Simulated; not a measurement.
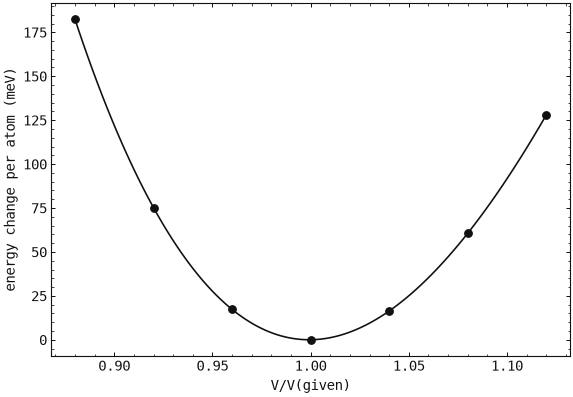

The figure shows the energy change per atom against V/V(given) for Ta, space group P6/mmm (No. 191).

Cell as given: a = 4.893 Å, b = 4.893 Å, c = 2.747 Å, α = 90.00°, β = 90.00°, γ = 120.00°; 3 atoms.

Calculation: plane-wave DFT, scalar-relativistic PAW made under PBE with cores redone for the functional, no dispersion; the given relaxed cell is scaled uniformly, energy at zero smearing counts from the unscaled cell, pressure at the given Fermi-Dirac smearing is positive in compression. Level: RPBE, no spin polarisation.

wave cutoff 420 eV; smearing width 0.1 eV; k mesh 9×9×13.

V(given) is 18.99 Å³/atom.

This calculation gives: equilibrium volume 18.98 Å³/atom and bulk modulus 177 GPa.

Now the level changes from RPBE to PBEsol, each curve being scaled from that level's own relaxed cell. Predict the effect.

The equilibrium volume falls from 18.98 to 17.99 Å³/atom (−5.2 %) and the bulk modulus rises from 177 to 197 GPa (+11 %).

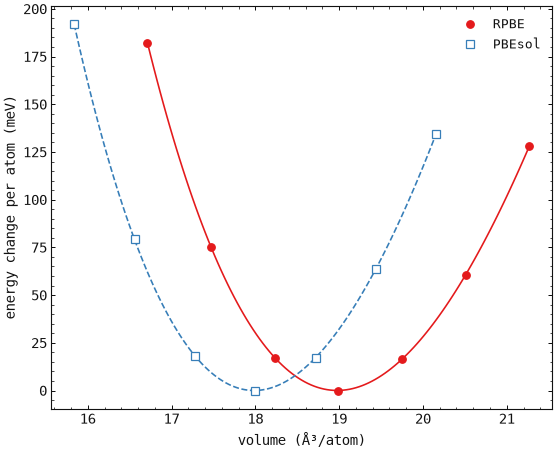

The two results together.

V0 and the bulk modulus come from third-order Birch–Murnaghan fits.

Wall times with 3 atoms in the input: RPBE equation of state (7 runs), 2.1 to 3.4 s each on 2 threads of Arm Neoverse V2; PBEsol equation of state (7 runs), 2.2 to 3.8 s each on 2 threads (processor not recorded). This isn't a like-for-like benchmark. Some hosts were shared, and the program was a development build.
